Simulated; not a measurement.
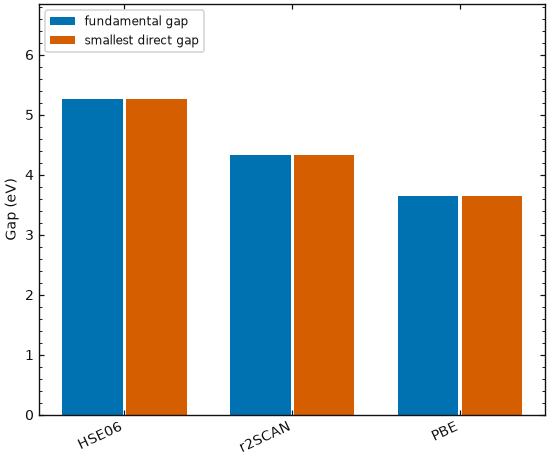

Gaps of MgO, space group Imm2, 2 atoms in the cell, zincblende type, shear (xy) strain −0.3%, at several levels of theory on one cell (plane waves and PAW; edges over the mesh and the special points).

Q: How does the gap depend on the level, and does its kind change?

A: In rising order: PBE 3.65 eV, r2SCAN 4.33 eV and HSE06 5.26 eV. It is direct at every level.

Wall-clock times with 2 atoms in the input: PBE single point, 1.7 s; r2SCAN single point, 3.1 s; HSE06 single point, 14 s. They ran on 4 threads (processor not recorded). This isn't a like-for-like benchmark. The program was a development build.
